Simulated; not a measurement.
```
Si Co Lu
1.0
     3.88646    0.00000    0.00000
     0.00000    3.88646    0.00000
     0.00000    0.00000    9.33347
Si Co Lu
4 4 2
Direct
  0.00000 0.00000 0.37500
  0.50000 0.50000 0.87500
  0.00000 0.00000 0.62500
  0.50000 0.50000 0.12500
  0.00000 0.50000 0.25000
  0.50000 0.00000 0.75000
  0.50000 0.00000 0.25000
  0.00000 0.50000 0.75000
  0.00000 0.00000 0.00000
  0.50000 0.50000 0.50000
```

Space group I4/mmm; built by placing these elements on a known structure type; not relaxed (largest force 0.5 eV/Å); computed without spin polarisation.

Computed with DFT, PAW plane waves, PBE.

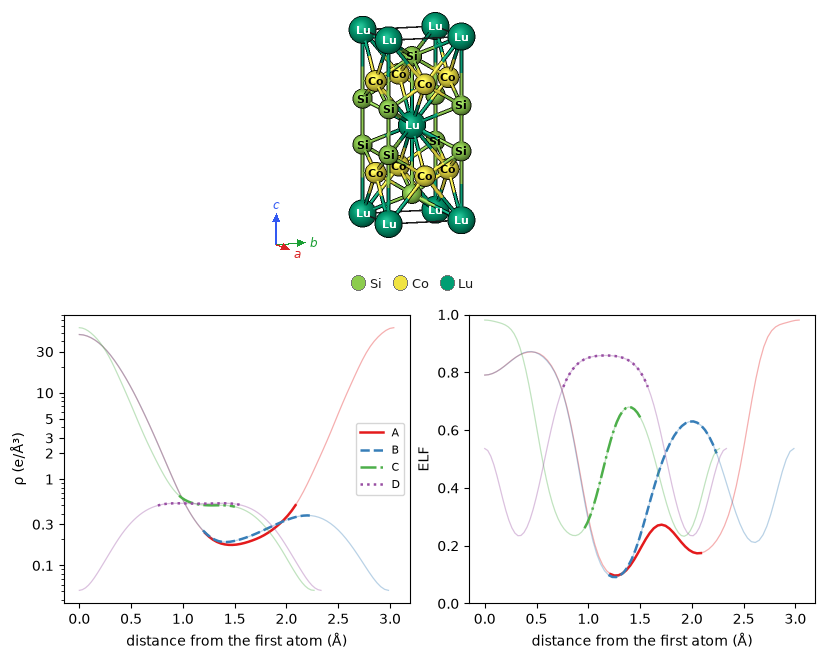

LuCo2Si2. Valence pseudo-density and ELF along straight lines between neighbouring atoms. Thin, pale parts lie inside the atomic spheres. The structure is drawn too.

Core electrons are frozen (PAW), and the valence fields are smoothed inside the atomic spheres.

**Which curve belongs to which contact (Co–Si, Lu–Co, Lu–Si and Si–Si)? The first atom named is at distance zero.**

Curve A: Lu–Co (3.04 Å): the density is about 0.17 e/Å³ at the midpoint; the ELF is about 0.20 at the midpoint (no shared electron pair shows on this line). Curve B: Lu–Si (2.99 Å): ρ is about 0.19 e/Å³ halfway; the ELF peaks at about 0.65 in the valence shell of Si, 1.0 Å from its nucleus, and drops to about 0.10 between the two atoms. Curve C: Co–Si (2.27 Å): the density is about 0.51 e/Å³ at the midpoint; the ELF peaks at about 0.70 in the valence shell of Si, 0.9 Å from its nucleus, and is about 0.45 at the midpoint. Curve D: Si–Si (2.33 Å): ρ at the midpoint is about 0.52 e/Å³; the ELF peaks at about 0.85 between the atoms.

Run time: the run behind this (5 atoms in its input) took 67 s of wall time on one thread of Intel Xeon Platinum 8488C (Sapphire Rapids), with a peak memory of 0.6 GiB. Launch command: `dft run input.yaml --threads 1 --pin off --max-ram 2560MiB --backend cpu --events-out ev --progress --plain --runs-dir out`. The host was shared with other jobs. The program was a development build.
